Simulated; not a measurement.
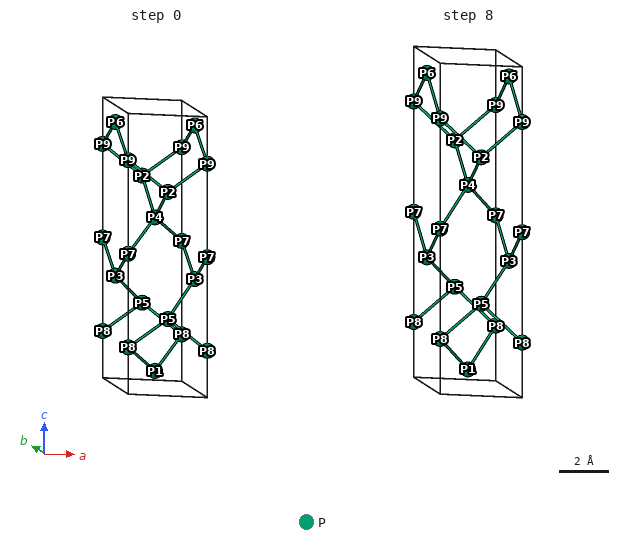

The structure of solid P (a generated structure, set up in P6_222) (coarse preliminary run) before (left) and after (right) a relaxation, at one scale.

A ball-and-stick model of the cell of the calculation, seen slightly off an axis.

These are results of DFT PBE, scalar-relativistic, plane waves, PAW, not measurements. Settings: plane-wave cutoff 420 eV; k-point mesh 6 × 6 × 2; occupations gaussian; smearing width 0.1 eV; no spin polarisation; cell and atoms relaxed; force threshold 0.04 eV/Å; at most 70 steps.

Summarise the run.

Answer. Over 6 accepted moves (8 points after the start) the energy falls by 403 meV per atom. Largest force component: 1.3 eV/Å at the start, 0.0061 eV/Å at the end. The pressure goes from 35.17 to 0.07 GPa. At 2 points the geometry stayed and the basis and grid were re-selected for the new cell (energy shift of 7.3 meV per atom at most each time). The largest moves relative to the cell, 0.073 Å, are those of P1, P2, P3, P4, P5 and P6. P6 goes along +c. The volume changes by +26.6 %, with a = b 3.356 → 3.478 Å (+3.6 %), c 11.941 → 14.073 Å (+17.9 %). Some distances before and after: P1–P8 2.109 → 2.348 Å, P1–P6 2.202 → 2.320 Å. Among the angles between lasting bonds that change: P8–P1–P8 105.5° → 95.6°, P1–P8–P5 92.9° → 100.2°, P6–P1–P8 95.1° → 99.6°. The space group stays P6_222 (No. 180).

Run time: the PBE cell relaxation behind this (9 atoms in its input) took 36 s of wall time on one thread of Arm Neoverse V2, with a peak memory of 0.34 GiB. Command: `dft run input.yaml --threads 1 --pin off --max-ram 2560MiB --backend cpu --events-out ev --progress --plain --runs-dir out`. The host was shared with other jobs. The program was a development build.
